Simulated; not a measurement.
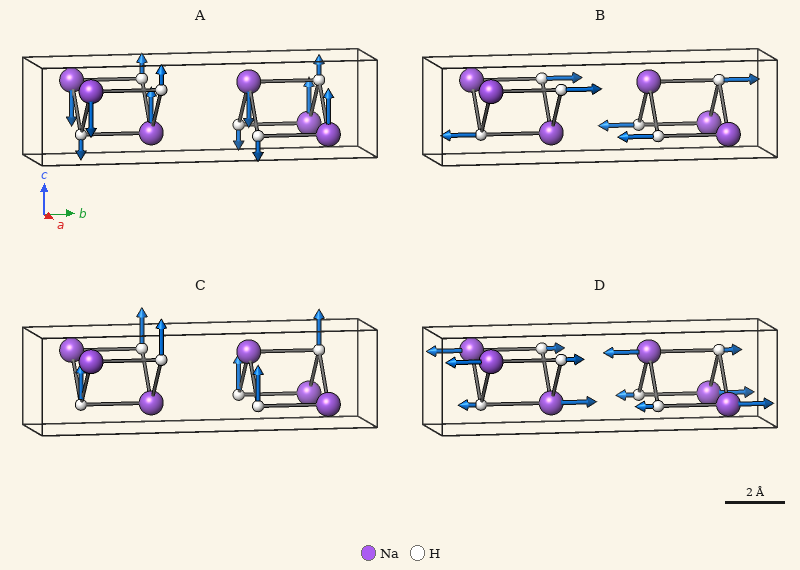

Four optical modes of solid NaH (a generated structure) at the zone centre, in no order. Displacements are drawn as blue arrows; their common scale and sign are arbitrary. The picture is a ball-and-stick view of the conventional cell (2 times the calculation's cell), seen slightly off an axis. Lengths and directions refer to the drawn axes.

Theory: DFT PBE, scalar-relativistic, plane waves, PAW. Set-up: plane-wave cutoff 420 eV; k-point mesh 8 × 8 × 8; occupations fixed; no spin polarisation.

Frequencies are those without the non-analytic (LO–TO) term.

Order them from the lowest to the highest frequency (imaginary ones first).

Answer. A (124 cm⁻¹), D (156 cm⁻¹), C (608 cm⁻¹), B (739 cm⁻¹). A, B₃g: All motion is along c; atoms of one kind move against one another, with no net shift of any sublattice; it mainly bends the H–Na bonds; the kinetic energy is shared as Na 99 %, H 1 %. D, A_g: All motion is along b; atoms of one kind move against one another, with no net shift of any sublattice; of the bonds it mainly stretches H–Na, all in phase; the kinetic energy is shared as Na 99 %, H 1 %. C, B₁u: The Na atoms hardly move; the H sublattice moves as a whole against them, along c; the kinetic energy is shared as H 96 %, Na 4 %. B, A_g: The Na atoms hardly move; all motion is along b; atoms of one kind move against one another, with no net shift of their sublattice; it stretches the H–Na bonds (2.45 Å); the kinetic energy is shared as H 99 %, Na 1 %.

Run time: the PBE phonon run behind this took 11 min of wall time on one thread of Arm Neoverse V1, with a peak memory of 1 GiB. The command was `dft run input.yaml --threads 1 --pin off --max-ram 3072MiB --backend cpu --events-out ev --progress --plain --runs-dir out`. The host was shared, so the time is rough. The program was a development build.
